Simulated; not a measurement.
## What a change does: single-point calculation on Rh

System: Rh (Fd-3m, 2 atoms in the cell).
Method of run A: DFT, r2SCAN, plane waves (500 eV) with PAW, scalar-relativistic, no spin polarisation.

The geometry comes from this level: r2SCAN. Text and figures count atoms from 1; the logs count them from 0 in places.

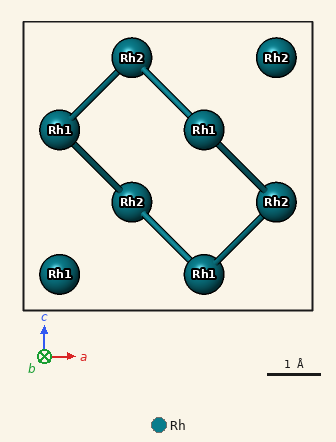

The input geometry (ball-and-stick view of the cell 4 times as large as that of the calculation, set on its symmetry axes, along the b axis; atoms are numbered from 1 in the order of the input). Near neighbours in the crystal (not all of them lie inside the picture): Rh has 4 Rh at 2.37 Å.

### Input, run A
```yaml
crystal:
  lattice:
    - [0.0, 2.7323897124, 2.7323897124]
    - [2.7323897124, 0.0, 2.7323897124]
    - [2.7323897124, 2.7323897124, 0.0]
  atoms:
    - { symbol: Rh, position: [0.125, 0.125, 0.125] }
    - { symbol: Rh, position: [0.875, 0.875, 0.875] }
hamiltonian:
  xc: r2scan
  pseudopotentials:
    kind: paw
    paw:
      Rh: "pseudopotentials/Rh.paw"
basis:
  ecutwfc: 500
  fft_grid_basis: typed
kpoints:
  mp_grid: { grid: [5, 5, 5], shift: [0, 0, 0] }
magnetization:
  spin_polarized: false
scf:
  occupations: { method: fermi_dirac, width: 0.1 }
```

Command:
```bash
dft run input.yaml --threads 4 --pin off --max-ram 8192MiB --backend cpu --events-out ev --progress --plain --runs-dir out
```

Hardware: 4 threads of Arm Neoverse N1, 24 GiB of memory available, shared host.

### Output, shortened to warnings, some set-up lines, iterations and results (run A)
```
Basis set: ecut = 500 eV, 1037 PW (Γ), exchange–correlation on 120×120×120 points (64 copies of the dense FFT grid, shifted against one another)
Symmetry: 48 space group operations
k-points: 10 of 125
Initial density: superposition of atomic densities (neutral atoms: chi_scale 0, normalization atom), corrected by the library's trained network
[...]
SCF iter   1: F=—  HF=-12828.358468 eV  |F-HF|=—  |Δ(HF+E_count)|=         —  Δρ=1.45e-2  dr2=7.80e-2  dr2_τ=2.18e-2  ethr=1.77e-3  ⟨swp⟩=5.7  Hψ=916  notcnv=0
SCF iter   2: F=—  HF=-12828.352723 eV  |F-HF|=—  |Δ(HF+E_count)|=   5.75e-3  Δρ=5.85e-3  dr2=9.37e-3  dr2_τ=2.38e-3  ethr=2.29e-4  ⟨swp⟩=2.1  Hψ=410  notcnv=0
SCF iter   3: F=—  HF=-12828.355248 eV  |F-HF|=—  |Δ(HF+E_count)|=   2.53e-3  Δρ=3.09e-3  dr2=4.59e-3  dr2_τ=3.25e-4  ethr=2.76e-5  ⟨swp⟩=2.0  Hψ=394  notcnv=0
SCF iter   4: F=—  HF=-12828.354467 eV  |F-HF|=—  |Δ(HF+E_count)|=   7.81e-4  Δρ=1.48e-3  dr2=1.07e-3  dr2_τ=1.91e-5  ethr=1.35e-5  ⟨swp⟩=1.0  Hψ=210  notcnv=0
SCF iter   5: F=—  HF=-12828.354284 eV  |F-HF|=—  |Δ(HF+E_count)|=   1.83e-4  Δρ=3.19e-4  dr2=5.30e-5  dr2_τ=8.07e-7  ethr=3.15e-6  ⟨swp⟩=2.0  Hψ=284  notcnv=0
SCF iter   6: F=—  HF=-12828.354273 eV  |F-HF|=—  |Δ(HF+E_count)|=   1.05e-5  Δρ=2.80e-5  dr2=3.54e-7  dr2_τ=8.15e-9  ethr=1.56e-7  ⟨swp⟩=2.0  Hψ=301  notcnv=0
SCF iter   7: F=-12828.354273 eV  HF=-12828.354273 eV  |F-HF|=2.56e-9  |Δ(HF+E_count)|=   2.58e-8  Δρ=3.17e-6  dr2=3.44e-9  dr2_τ=4.35e-10  ethr=2.94e-10  ⟨swp⟩=2.9  Hψ=457  …
SCF 1 converged in 7 iterations: F = -12828.354273 eV  dr2 = 3.44e-9
SCF converged after 7 iterations
Free energy (F): -12828.354273 eV
Harris-Foulkes:  -12828.354273 eV  (|F-HF|=2.56e-9)
Internal energy: -12828.259139 eV  (E = F + TS)
E sigma→0 (E₀):  -12828.306706 eV
Entropy (-TS):   -0.095134 eV (-47.567 meV/atom)
Fermi energy:    13.755825 eV
--- Per-component energies (eV) ---
  E_band       = -496.848906
  E_kinetic    = 1144.506983
  E_local      = -4666.575520  (includes V_loc(G=0)·N_el)
  E_nonlocal   = 715.796329
  E_hartree    = 1721.634642
  E_xc         = -430.399407
  E_vxc        = -623.665129  (∫ρ·V_xc dr)
  E_paw        = -7210.369651  (= ΣΔE_a)
  E_vpaw       = -552.594331  (= ΣTr[D̂ρ^β])
  E_aug_tail   = 0.001156  (compensation charges beyond the density's cutoff)
  E_vtau       = 42.417058  (kinetic-family band-sum trace: ∫τ·v_τ [+ j·A + Jᵃ·Aᵃ] dr)
  E_ewald      = -4102.113751
  E_core_change = -0.739919  (= ΣΔE_core)
  E_smearing   = -0.095134  (= −TS)
  E_closure    = 0.000000  (closes the sum)
  Σ components = -12828.354273   (vs F -12828.354273, Δ=0.00e0)
```

Run B used a changed input.

### The two runs side by side

```csv
quantity,run A,run B
outcome,converged,converged
free energy per atom (eV),−6414.1771,−6412.3009
"energy per atom, smearing taken to zero (eV)",−6414.1534,−6412.2907
SCF iterations,7,63
irreducible k-points,10,10
plane waves at Γ,1037,1037
wall time (shared host),1.1 s,27 s
```

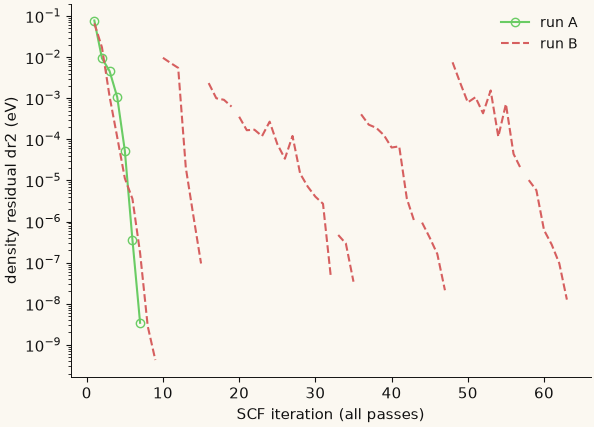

Convergence of the two runs: density residual dr2 against the SCF iteration. A break in a curve parts two SCF passes. Run A takes 7 iterations in all, and run B takes 63.

What was changed in the input?

The change (lines with − go, lines with + come):
```diff
-  xc: r2scan
+  xc: r2scan0
```

The total energies belong to different methods, so their difference says nothing on which is more stable or more accurate. The functional changes from r2SCAN to r2scan0. The SCF takes 63 iterations against 7.

### Output, shortened to warnings, some set-up lines, iterations and results (run B)
```
Basis set: ecut = 500 eV, 1037 PW (Γ), exchange–correlation on 120×120×120 points (64 copies of the dense FFT grid, shifted against one another)
Symmetry: 48 space group operations
k-points: 10 of 125
Initial density: superposition of atomic densities (neutral atoms: chi_scale 0, normalization atom), corrected by the library's trained network
[...]
SCF iter   1: F=—  HF=-12828.360701 eV  |F-HF|=—  |Δ(HF+E_count)|=         —  Δρ=1.38e-2  dr2=6.63e-2  dr2_τ=2.11e-2  ethr=1.77e-3  ⟨swp⟩=7.8  Hψ=845  notcnv=0
SCF iter   2: F=—  HF=-12828.358397 eV  |F-HF|=—  |Δ(HF+E_count)|=   2.30e-3  Δρ=7.64e-3  dr2=1.73e-2  dr2_τ=1.88e-3  ethr=1.95e-4  ⟨swp⟩=2.2  Hψ=418  notcnv=0  defer=2
SCF iter   3: F=—  HF=-12828.358556 eV  |F-HF|=—  |Δ(HF+E_count)|=   1.59e-4  Δρ=1.44e-3  dr2=1.10e-3  dr2_τ=1.21e-4  ethr=3.21e-6  ⟨swp⟩=2.5  Hψ=834  notcnv=0
SCF iter   4: F=—  HF=-12828.358570 eV  |F-HF|=—  |Δ(HF+E_count)|=   1.44e-5  Δρ=5.06e-4  dr2=1.13e-4  dr2_τ=3.90e-6  ethr=3.21e-6  ⟨swp⟩=2.7  Hψ=407  notcnv=0
SCF iter   5: F=—  HF=-12828.358616 eV  |F-HF|=—  |Δ(HF+E_count)|=   4.57e-5  Δρ=1.95e-4  dr2=1.13e-5  dr2_τ=9.24e-7  ethr=3.34e-7  ⟨swp⟩=3.1  Hψ=503  notcnv=0
[... 62 lines ...]
SCF iter   3: F=—  HF=-12824.601891 eV  |F-HF|=—  |Δ(HF+E_count)|=   1.51e-5  Δρ=5.43e-5  dr2=6.19e-7  dr2_τ=5.50e-8  ethr=6.28e-9  ⟨swp⟩=3.7  Hψ=580  notcnv=0
SCF iter   4: F=—  HF=-12824.601892 eV  |F-HF|=—  |Δ(HF+E_count)|=   1.04e-6  Δρ=1.81e-5  dr2=2.77e-7  dr2_τ=9.34e-9  ethr=8.76e-10  ⟨swp⟩=3.1  Hψ=426  notcnv=0
SCF iter   5: F=—  HF=-12824.601892 eV  |F-HF|=—  |Δ(HF+E_count)|=   2.43e-7  Δρ=1.44e-5  dr2=9.63e-8  dr2_τ=1.05e-9  ethr=4.85e-10  ⟨swp⟩=3.1  Hψ=495  notcnv=0  defer=1
SCF iter   6: F=-12824.601892 eV  HF=-12824.601892 eV  |F-HF|=5.44e-9  |Δ(HF+E_count)|=   4.53e-8  Δρ=6.31e-6  dr2=1.26e-8  dr2_τ=1.47e-9  ethr=2.14e-10  ⟨swp⟩=3.4  Hψ=524  …
SCF 9 converged in 6 iterations: F = -12824.601892 eV  dr2 = 1.26e-8
hybrid outer 2: dexx = +1.185e-4 eV, tail = 2.35e-7 eV, Δε = 3.44e-2 eV (about 2.30e-3 eV left of the loop's levels)
exact exchange: an outer loop of this run ended on a state whose frontier levels can be filled otherwise, and a further loop was made from that state with electrons moved between them. It converged no lower than the two loops' stops tell apart, in 16 SCF iterations, so its state is not used
hybrid SCF converged: 4 outer / 26 inner (+9 warm-up), last move |dexx| = 4.09e-6 eV, tail = 2.31e-7 eV
Stability not checked: this state was not tested for a lower state beside it, because the functional holds exact exchange (a hybrid, or Hartree-Fock), whose exchange loop this test does not read (fock_operator; see scf.lower_state_search)
Free energy (F): -12824.601892 eV
Frozen-core exchange: fock
Harris-Foulkes:  -12824.601892 eV  (|F-HF|=6.51e-9)
Internal energy: -12824.560728 eV  (E = F + TS)
E sigma→0 (E₀):  -12824.581310 eV
Entropy (-TS):   -0.041164 eV (-20.582 meV/atom)
Fermi energy:    13.677209 eV
--- Per-component energies (eV) ---
  E_band       = -574.481846
  E_kinetic    = 1147.673431
  E_local      = -4669.213464  (includes V_loc(G=0)·N_el)
  E_nonlocal   = 713.419101
  E_hartree    = 1724.354531
  E_xc         = -332.748200
  E_vxc        = -473.983509  (∫ρ·V_xc dr)
  E_exx        = -137.895811  (= α·E_x^exact, valence–valence)
  E_paw        = -7166.531050  (= ΣΔE_a)
  E_vpaw       = -494.288930  (= ΣTr[D̂ρ^β])
  E_aug_tail   = 0.001152  (compensation charges beyond the density's cutoff)
  E_vtau       = 28.990558  (kinetic-family band-sum trace: ∫τ·v_τ [+ j·A + Jᵃ·Aᵃ] dr)
  E_ewald      = -4102.113751
  E_core_change = -1.506666  (= ΣΔE_core)
  E_smearing   = -0.041164  (= −TS)
  E_closure    = -0.000000  (closes the sum)
  Σ components = -12824.601892   (vs F -12824.601892, Δ=0.00e0)
  guard bands above this table: 1 of the run's 21 bands, where the rule asks 2: the bands that hold charge and the lowest empty level above them stay in the table. The solve was not asked for them (output.publish_guard_bands: true or output.eigenvalues: true publishes all)
```
